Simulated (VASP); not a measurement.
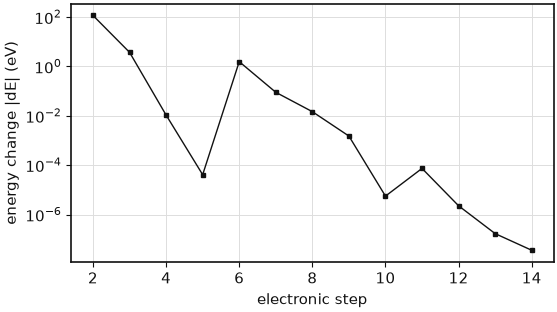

The plot shows the electronic steps of a calculation: energy change |dE|.

CdO (2 atoms in the cell), run with VASP.

INCAR
```
ENCUT = 520.000000
SIGMA = 0.020000
EDIFF = 1.00e-07
GGA = PS
PREC = Accurate
IBRION = -1
ISIF = 2
ISMEAR = -1
NBANDS = 16
NSW = 0
LASPH = .TRUE.
LCHARG = .FALSE.
LWAVE = .FALSE.
LREAL = .FALSE.
NELM = 58
LDAU = .TRUE.
LDAUTYPE = 2
LDAUL = 2 2 2
LDAUU = 4 4 4
```

KPOINTS
```
KPOINTS created by Atomic Simulation Environment
0
Gamma
8 8 8
0 0 0
```

POSCAR
```
Cd O
 1.0000000000000000
    -0.0000000000000000    2.5357177757246845    2.5357177757246845
     2.5357177757246845    0.0000000000000000    2.5357177757246845
     2.5357177757246845    2.5357177757246845    0.0000000000000000
 Cd  O
   1   1
Cartesian
  0.0000000000000000  0.0000000000000000 -0.0000000000000000
  1.2678588878623422  1.2678588878623422  1.2678588878623422
```

> Was self-consistency reached?

It converged, after 14 steps. The energy change falls unevenly and jumps up by a factor of two or more twice on the way down, most sharply at step 6 (by about 5 orders of magnitude). The jump at step 6 comes where the charge density, held fixed for the first 5 steps, starts to be updated.

> What is the energy change at the start and at the end?

It starts near 100 and ends near 4 × 10⁻⁸ eV.

> Is anything amiss with this input?

The input holds a fault (wrong count of Hubbard values). The SCF closed all the same, which doesn't make the results meaningful for the real system.

Run time: the VASP run behind this (2 atoms in its input) needed 13 s (wall time) on one MPI rank of Intel Xeon Platinum 8488C. Command: `mpirun -np 1 vasp_std`. The host was shared with other jobs.
